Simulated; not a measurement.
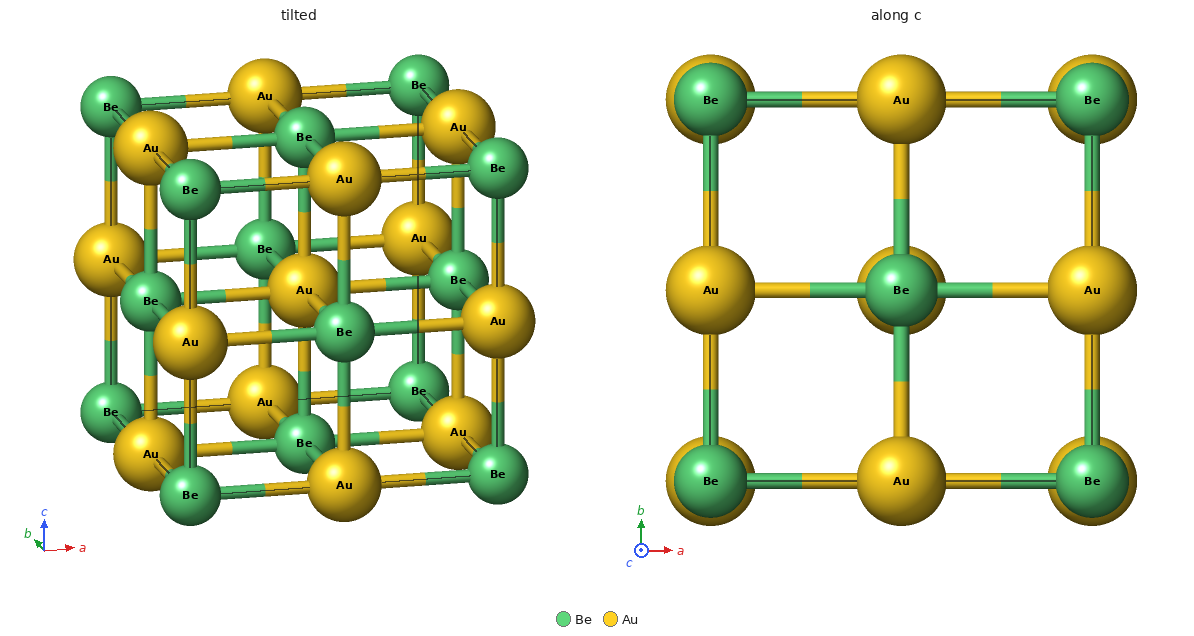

This ball-and-stick model is shown slightly off an axis and along the c axis. Atoms at the boundary of the conventional unit cell (the box) are drawn once for each face, edge or corner they touch. Cell: a = 4.86 Å, b = 4.86 Å, c = 4.86 Å, α = 90.00°, β = 90.00°, γ = 90.00°.

The model was built from a structure type filled with these elements by a generator (whether the compound takes this form wasn't checked). Earlier steps of the study may have refined or changed the cell and positions. An electronic-structure calculation with the program was run on it.

In words:

It has the composition BeAu. Its lattice is face-centred cubic, its space group Fm-3m (No. 225). Its structure type: rock salt (NaCl type). Cell content: 4 Be, 4 Au, that is 4 formula units. Each Be atom has six Au in an octahedral arrangement at about 2.4 Å around it. Each Au atom is coordinated by six Be in an octahedral arrangement at about 2.4 Å. The bonds build a three-dimensional framework.

Theory: DFT PBE, scalar-relativistic, plane waves, PAW. Numerical settings: wavefunction cutoff 420 eV, k-points about 0.11 Å⁻¹ apart, Gaussian smearing of 0.1 eV, no spin polarisation.

What is the electronic character?

No gap: in this calculation bands cross the Fermi level.

How are the electrons shared out in a Bader analysis?

Be +1.42 e; Au -1.42 e.

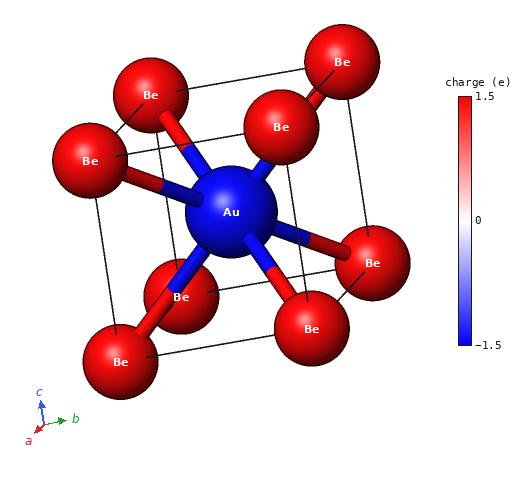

The atoms coloured by those charges. The run's cell of 2 atoms is drawn, so axes and origin can differ from the first picture.

Can this geometry be taken as optimised?

Yes. All forces vanish to within 0.01 eV/Å. The pressure is 0.0 GPa, close to zero.

The PBE single point behind this (2 atoms in its input) took 18 s (wall time) on one thread of Arm Neoverse V2, with a peak memory of 0.38 GiB. The command was `dft run input.yaml --threads 1 --pin off --max-ram 2560MiB --backend cpu --events-out ev --progress --plain --runs-dir out`. The host was shared, so the time is rough. The program was a development build.
